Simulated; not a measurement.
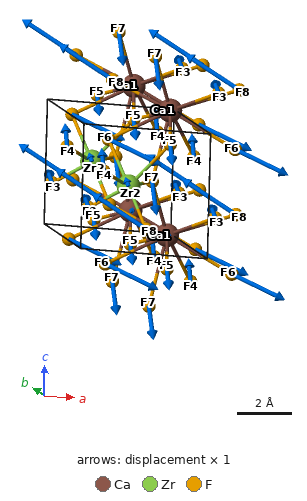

A relaxation of a crystal of CaZrF₆ (built on the BaTiF6-166 type type). The starting structure is drawn; blue arrows show the displacements (the part carried along by the change of the cell is left out), at their true length.

Style: ball-and-stick. Shown: the cell of the calculation, reduced to other axes, repeated 1 × 2 × 1 with one cell outlined, slightly off an axis. Lengths and directions refer to the drawn axes.

Case: shaken.

Computed with DFT, PBEsol, plane waves, PAW. (plane-wave cutoff 420 eV; k-point mesh 4 × 4 × 4; occupations fermi dirac; smearing width 0.05 eV; no spin polarisation; cell and atoms relaxed; force threshold 0.01 eV/Å; at most 120 steps)

Q: Atoms of which element are displaced furthest, and by how much?

A: Fluorine: up to 2.44 Å, against 0.38 Å for zirconium.

Q: What did the optimiser do to the structure, and how much energy did it gain?

A: F8 moves most relative to the cell: 2.44 Å along [−3 1 1]. Largest moves by element: F 2.44 Å, Zr 0.38 Å, Ca 0.19 Å. The volume changes by +41.5 %, with a 4.792 → 6.014 Å (+25.5 %), b 4.802 → 6.014 Å (+25.3 %), c 4.816 → 6.014 Å (+24.9 %), α 95.2° → 60.1°, β 96.0° → 119.9°, γ 96.6° → 119.9°. Among the contacts that change: Ca1–F8 2.435 → 6.415 Å, Ca1–F6 2.807 → 6.415 Å, Ca1–F7 2.709 → 4.704 Å, Ca1–F5 2.909 → 4.704 Å. Near contacts open: Ca1–F6 (2.81 → 6.42 Å), Ca1–F7 (2.71 → 4.70 Å), Ca1–F8 (2.44 → 6.42 Å). Among the angles between lasting bonds that change: Ca1–F8–Zr2 96.6° → 180.0°, Ca1–F6–Zr2 99.9° → 180.0°, Ca1–F7–Zr2 120.7° → 179.9°. Within 0.06 Å the space group is P1 at the start and Fm-3m at the end; at a tighter tolerance it can be lower. After 44 accepted moves (54 points after the start) the energy has fallen by 437 meV per atom. The largest force component goes from 5.9 to 0.0007 eV/Å. The pressure goes from −0.07 to 0.00 GPa. The line search rejected the trial step at point 10 of the run, counted from 0. At 9 points the geometry stayed and the basis and grid were re-selected for the new cell (energy shift of 18.3 meV per atom at most each time).

Timing: the PBEsol relaxation behind this (8 atoms in its input) needed 4.3 min (wall time) on 4 threads of Arm Neoverse V1, with a peak memory of 0.58 GiB. Launch command: `dft run input.yaml --threads 4 --pin off --max-ram 4608MiB --backend cpu --events-out ev --progress --plain --runs-dir out`. The host was shared, so the time is rough. The program was a development build.
